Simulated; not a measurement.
# Mending a single-point calculation on AgCl

System: AgCl (Fm-3m, 2 atoms in the cell).
Method of the first run: DFT, PBEsol, all-electron datasets made for the crystal, no spin polarisation.

The run did not end well. Text and figures count atoms from 1; the logs count them from 0 in places.

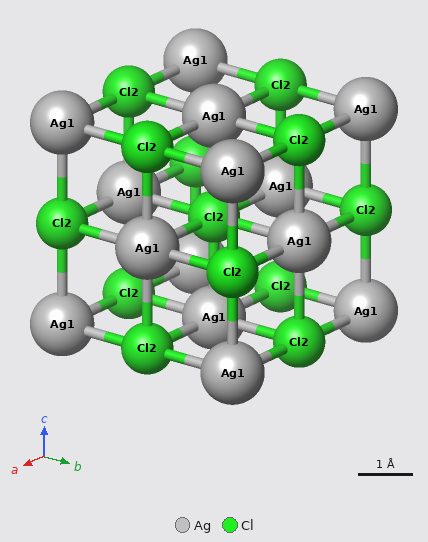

The structure as given in the input (ball-and-stick view of the cell 4 times as large as that of the calculation, set on its symmetry axes, seen at an oblique angle; atoms are numbered from 1 in the order of the input). An atom can appear more than once, as a periodic image.

Input file, the first run:
```yaml
crystal:
  lattice:
    - [0.0, 2.0068392606, 2.0068392606]
    - [2.0068392606, 0.0, 2.0068392606]
    - [2.0068392606, 2.0068392606, 0.0]
  atoms:
    - { symbol: Ag, position: [0.0, 0.0, 0.0] }
    - { symbol: Cl, position: [0.5, 0.5, 0.5] }
kpoints:
  mp_grid: { grid: [15, 15, 15] }
scf:
  occupations: { method: fermi_dirac, width: 0.08 }
  mixing: { algorithm: anderson, beta: 0.005, ndim: 1 }
  max_iter: 75
hamiltonian:
  xc: pbesol
  pseudopotentials: { kind: all_electron, datasets: crystal }
output:
  forces: true
  stress: true
  eigenvalues: true
```

Command:
```bash
dft run input.yaml --threads 1 --pin off --max-ram 2048MiB --backend cpu --events-out ev --progress --plain --runs-dir out
```

Hardware: 1 thread of Arm Neoverse V1, 112 GiB of memory available, shared host.

Output, shortened to warnings, some set-up lines, iterations and results (the first run):
```
Error: did not converge after 75 iterations: onsite_residual = 1.57e0 (threshold 6.25e-8), under the density mixer `anderson`; raise `scf.max_iter`, which need not help a stalled SCF, or adjust the mixing (`scf.mixing`) or, under a smearing, its width (`scf.occupations.width`, in either direction: another width is another result); this SCF holds its density and magnetisation to the symmetry …
Basis set: ecut = 620 eV, 537 PW (Γ), exchange–correlation on 48×48×48 points (8 copies of the dense FFT grid, shifted against one another)
Symmetry: 48 space group operations
k-points: 120 of 3375
Initial density: superposition of atomic densities (neutral atoms: chi_scale 0, normalization atom)
[...]
SCF iter   1: F=—  HF=-157112.987695 eV  |F-HF|=—  |Δ(HF+E_count)|=         —  Δρ=1.38e-1  dr2=3.42e0  ethr=1.74e-2  ⟨swp⟩=2.2  Hψ=9506  notcnv=0
SCF iter   2: F=—  HF=-157112.975821 eV  |F-HF|=—  |Δ(HF+E_count)|=   1.19e-2  Δρ=1.37e-1  dr2=3.39e0  ethr=1.74e-2  ⟨swp⟩=2.0  Hψ=3078  notcnv=0
SCF iter   3: F=—  HF=-157112.963382 eV  |F-HF|=—  |Δ(HF+E_count)|=   1.24e-2  Δρ=1.36e-1  dr2=3.35e0  ethr=1.74e-2  ⟨swp⟩=2.0  Hψ=2146  notcnv=0
SCF iter   4: F=—  HF=-157112.951041 eV  |F-HF|=—  |Δ(HF+E_count)|=   1.23e-2  Δρ=1.36e-1  dr2=3.32e0  ethr=1.74e-2  ⟨swp⟩=1.9  Hψ=1827  notcnv=0
SCF iter   5: F=—  HF=-157112.938854 eV  |F-HF|=—  |Δ(HF+E_count)|=   1.22e-2  Δρ=1.35e-1  dr2=3.28e0  ethr=1.74e-2  ⟨swp⟩=2.0  Hψ=2075  notcnv=0
[... 65 lines ...]
SCF iter  71: F=—  HF=-157112.377807 eV  |F-HF|=—  |Δ(HF+E_count)|=   5.87e-3  Δρ=9.07e-2  dr2=1.51e0  ethr=8.49e-3  ⟨swp⟩=2.0  Hψ=2027  notcnv=0
SCF iter  72: F=—  HF=-157112.371992 eV  |F-HF|=—  |Δ(HF+E_count)|=   5.81e-3  Δρ=9.02e-2  dr2=1.49e0  ethr=8.40e-3  ⟨swp⟩=2.0  Hψ=2056  notcnv=0
SCF iter  73: F=—  HF=-157112.366238 eV  |F-HF|=—  |Δ(HF+E_count)|=   5.75e-3  Δρ=8.97e-2  dr2=1.48e0  ethr=8.30e-3  ⟨swp⟩=2.0  Hψ=2042  notcnv=0
SCF iter  74: F=—  HF=-157112.360542 eV  |F-HF|=—  |Δ(HF+E_count)|=   5.70e-3  Δρ=8.92e-2  dr2=1.46e0  ethr=8.21e-3  ⟨swp⟩=2.0  Hψ=2069  notcnv=0
SCF iter  75: F=—  HF=-157112.354904 eV  |F-HF|=—  |Δ(HF+E_count)|=   5.64e-3  Δρ=8.87e-2  dr2=1.44e0  ethr=8.11e-3  ⟨swp⟩=2.0  Hψ=2009  notcnv=0
Error: did not converge after 75 iterations: onsite_residual = 1.57e0 (threshold 6.25e-8), under the density mixer `anderson`; raise `scf.max_iter`, which need not help a stalled SCF, or adjust the mixing (`scf.mixing`) or, under a smearing, its width (`scf.occupations.width`, in either direction: …
```

Q: What went wrong, and how is the input to be mended?

A: This input holds a deliberate fault: mixing far too weak (`scf.mixing`). So small a step barely moves the density in each iteration. The run did not converge: “did not converge after 75 iterations: onsite_residual = 1.57e0 (threshold 6.25e-8), under the density mixer `anderson`; raise `scf.max_iter`, which need not help a stalled SCF, or adjust the mixing (`scf.mixing`) or, under a smearing, its width (`scf.occupations.width`, in either direction: another width is another result) …” Its last values aren't those of a finished run.

A run of the same system that converges differs from this input as follows (lines with − go, lines with + come):
```diff
-  mixing: { algorithm: anderson, beta: 0.005, ndim: 1 }
-  max_iter: 75
```

Output, shortened to warnings, some set-up lines, iterations and results (the second run):
```
Basis set: ecut = 620 eV, 537 PW (Γ), exchange–correlation on 48×48×48 points (8 copies of the dense FFT grid, shifted against one another)
Symmetry: 48 space group operations
k-points: 120 of 3375
Initial density: superposition of atomic densities (neutral atoms: chi_scale 0, normalization atom)
[...]
SCF iter   1: F=—  HF=-157112.987695 eV  |F-HF|=—  |Δ(HF+E_count)|=         —  Δρ=1.38e-1  dr2=3.42e0  ethr=1.74e-2  ⟨swp⟩=2.2  Hψ=9506  notcnv=0
SCF iter   2: F=—  HF=-157112.071737 eV  |F-HF|=—  |Δ(HF+E_count)|=   9.16e-1  Δρ=6.04e-2  dr2=6.73e-1  ethr=1.74e-2  ⟨swp⟩=2.1  Hψ=3129  notcnv=0  defer=1
SCF iter   3: F=—  HF=-157111.789499 eV  |F-HF|=—  |Δ(HF+E_count)|=   2.82e-1  Δρ=1.14e-2  dr2=9.34e-3  ethr=4.89e-5  ⟨swp⟩=2.4  Hψ=8028  notcnv=0  defer=5
SCF iter   4: F=—  HF=-157111.780772 eV  |F-HF|=—  |Δ(HF+E_count)|=   8.73e-3  Δρ=8.89e-3  dr2=9.11e-3  ethr=4.89e-5  ⟨swp⟩=3.0  Hψ=4225  notcnv=0  defer=1
SCF iter   5: F=—  HF=-157111.777623 eV  |F-HF|=—  |Δ(HF+E_count)|=   3.15e-3  Δρ=1.38e-3  dr2=3.39e-4  ethr=4.89e-5  ⟨swp⟩=3.0  Hψ=3555  notcnv=0  defer=1
SCF iter   6: F=—  HF=-157111.777891 eV  |F-HF|=—  |Δ(HF+E_count)|=   2.68e-4  Δρ=1.31e-3  dr2=2.63e-4  ethr=1.89e-6  ⟨swp⟩=3.0  Hψ=4585  notcnv=0
SCF iter   7: F=—  HF=-157111.777804 eV  |F-HF|=—  |Δ(HF+E_count)|=   8.70e-5  Δρ=2.74e-4  dr2=9.72e-6  ethr=1.46e-6  ⟨swp⟩=3.0  Hψ=3471  notcnv=0
SCF iter   8: F=—  HF=-157111.777800 eV  |F-HF|=—  |Δ(HF+E_count)|=   3.67e-6  Δρ=5.33e-5  dr2=3.99e-7  ethr=5.40e-8  ⟨swp⟩=3.0  Hψ=2917  notcnv=0
SCF iter   9: F=-157111.777800 eV  HF=-157111.777800 eV  |F-HF|=7.86e-10  |Δ(HF+E_count)|=   1.07e-7  Δρ=2.80e-6  dr2=1.09e-9  ethr=2.22e-9  ⟨swp⟩=3.0  Hψ=3487  notcnv=0
SCF 1 converged in 9 iterations: F = -157111.777798 eV  dr2 = 1.09e-9
  Residual-converged pass: ⟨swp⟩=4.0  Hψ=4039  notcnv=0  max |occ|·‖R‖ = 5.2e-6 eV (tolerance 5.3e-6 eV)  dr2=1.20e-9  dr2_onsite=1.44e-9  max |Δocc| = 1.2e-9
SCF converged after 9 iterations
Free energy (F): -157111.777798 eV
Harris-Foulkes:  -157111.777798 eV  (|F-HF|=7.86e-10)
Internal energy: -157111.773200 eV  (E = F + TS)
E sigma→0 (E₀):  -157111.775499 eV
Entropy (-TS):   -0.004598 eV (-2.299 meV/atom)
Past the cutoff: the bands carry plane waves up to 1.75 times it, of which those up to 1.5 times it add -0.000074 eV an atom, each by itself; the spheres take 0.000090 eV an atom off the energy for waves past 1.75 times it
By the cutoff:   a pressure is off by up to 0.008 GPa (1.2 times the spheres' own share and the shells' term, over an atom's volume, and 0.004 GPa: a bound that held against runs at twice the plane waves)
Past the cutoffs: a stress includes 0.0046 GPa for waves and charges beyond them, in addition to the slope of what the spheres take
In the spheres:  the bands' charges fall short by 2.5e-7 e at most (sound up to 1e-3), those of shells solved beside the bands by 1.8e-7 e (sound up to 5e-4)
Fermi energy:    38.136048 eV
--- Per-component energies (eV) ---
  E_band       = 470.792356
  E_kinetic    = 555.032979
  E_local      = -2525.591585  (includes V_loc(G=0)·N_el)
  E_nonlocal   = 14.942336
  E_hartree    = 1433.669575
  E_xc         = -265.523892
  E_vxc        = -288.293573  (∫ρ·V_xc dr)
  E_paw        = -162049.515959  (= ΣΔE_a)
  E_vpaw       = -11811.590796  (= ΣTr[D̂ρ^β])
  E_ewald      = -5933.740667
  E_smearing   = -0.004598  (= −TS)
  E_closure    = 11658.954013  (closes the sum)
  Σ components = -157111.777798   (vs F -157111.777798, Δ=0.00e0)
  The terms above E_closure are by the made datasets' own strengths, without shells solved beside the bands.
--- Forces (eV/Å), atoms counted from 1 ---
  atom   1  Ag    -0.00000000     0.00000000    -0.00000000
  atom   2  Cl     0.00000000    -0.00000000    -0.00000000
  max |Σ_I F_I| component: 3.80e-29 eV/Å
--- Stress (GPa, compression-positive) ---
      519.036370      -0.000000      -0.000000
       -0.000000     519.036370      -0.000000
        0.000000       0.000000     519.036370
  P = ⅓ Tr σ = 519.0364 GPa (5190.364 kbar)
  It holds what live shells' own plane waves past their cutoff add
```

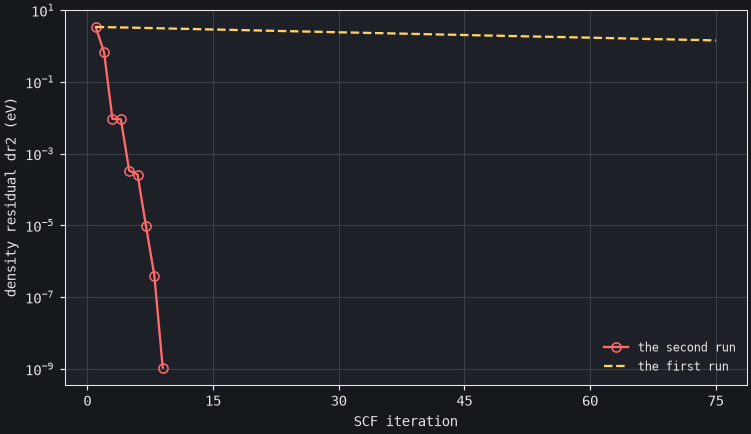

Convergence of the two runs: density residual dr2 against the SCF iteration. The second run takes 9 iterations in all, and the first run stops after 75.

The two runs side by side:

```tsv
quantity	the first run	the second run
outcome	not converged	converged
free energy per atom (eV)	–	−78555.8889
pressure (GPa)	–	519.04
volume per atom (Å³)	–	8.08
largest force (eV/Å)	–	0.000
SCF iterations	–	9
irreducible k-points	–	120
plane waves at Γ	–	537
wall time (shared host)	50 s	19 s
```

Notes on the second run: The cell is under a pressure of 519 GPa at this level, so it is not at its volume of zero pressure.
